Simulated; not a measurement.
```xyz
8
Lattice="4.7141 0.0140 0.0242 -0.0133 5.3347 0.0012 -0.0438 -0.0033 9.8058" Properties=species:S:1:pos:R:3 pbc="T T T"
Tl   -0.0438    2.7300    8.3066
Tl    2.3353    2.6078    3.4209
Tl    2.3130    5.1284    6.6204
Tl   -0.0074    0.2103    1.7089
S     4.6822    4.2352    4.5685
S     2.3491    4.3973    0.1625
S     4.6870    0.9562    5.0775
S     2.3132    1.1156    9.4595
```

Space group Pm (the run itself found P1); a generated structure, not necessarily the stable one.

Theory: DFT r2SCAN, scalar-relativistic, plane waves, PAW.

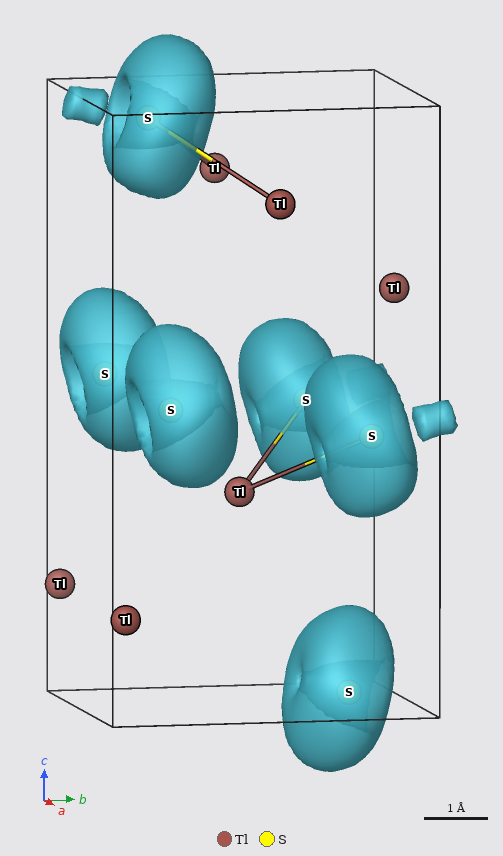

TlS. Isosurface of the ELF at 0.75 (cyan), seen slightly off an axis. Core shells and regions of very low density are left out. Sticks mark near contacts.

In a PAW calculation such maps are meaningful between the atoms, not at the nuclei.

What do the ELF domains correspond to?

The surface consists of two regions between bonded S–S atoms (shared pairs) and four regions wrapped around S (the valence shell of each), counted in one cell of 8 atoms. Regions shared between cells count once.

Values along some short contacts:
S–S (2.12 Å): the ELF peaks at about 0.80 between the atoms: localised, covalent bonding. Tl–S (3.05 Å): the ELF peaks at about 0.85 in the valence shell of S, 0.8 Å from its nucleus, and drops to about 0.15 between the two atoms.

Time and hardware: the r2SCAN single point behind this (8 atoms in its input) needed 12 min of wall time on one thread of Intel Xeon at 2.7 GHz, with a peak memory of 1.9 GiB. Command: `dft run input.yaml --threads 1 --pin off --max-ram 2560MiB --backend cpu --events-out ev --progress --plain --runs-dir out`. The host was shared, so the time is rough. The program was a development build.
